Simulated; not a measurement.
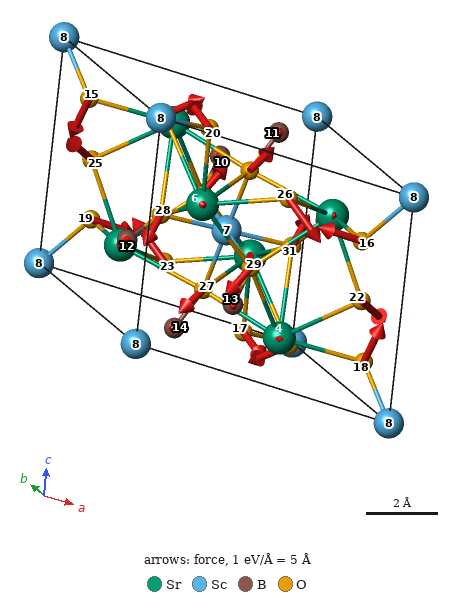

Starting geometry of crystalline Sr₃ScB₃O₉ (a generated structure, set up in R-3) with the computed forces as red arrows. The picture is a ball-and-stick view of the cell of the calculation, seen slightly off an axis.

These are results of DFT, PBE, plane-wave PAW, default files, scalar-relativistic, not measurements. (plane-wave cutoff 420 eV; k-point mesh 3 × 3 × 3; occupations fermi dirac; smearing width 0.02 eV; no spin polarisation; atoms relaxed in a fixed cell; force threshold 0.02 eV/Å; at most 60 steps)

Question: Is this structure relaxed? If not, where do the atoms go?

Answer: It isn't relaxed: the largest force vector, on O atoms, is 0.32 eV/Å. The final displacements follow the starting forces only in part (cosine between the two patterns 0.35). The energy falls by 29.6 meV per cell of the calculation in 5 geometry steps. The largest force component goes from 0.3 to 0.017 eV/Å. The largest moves, 0.039 Å, are those of O atoms. By element the largest moves are O 0.039 Å, B 0.018 Å, Sr 0.013 Å. Sc stays in place. The cell stays as it was. Near-neighbour distances that change, for instance: O–Sr 2.865 → 2.915 Å, O–Sr 2.786 → 2.755 Å, O–Sr 2.778 → 2.792 Å, O–Sr 2.588 → 2.575 Å. The space group stays R-3 (No. 148). The run took 36 s on 4 threads of Arm Neoverse V1, with other jobs on the host, peak memory 1.5 GiB.
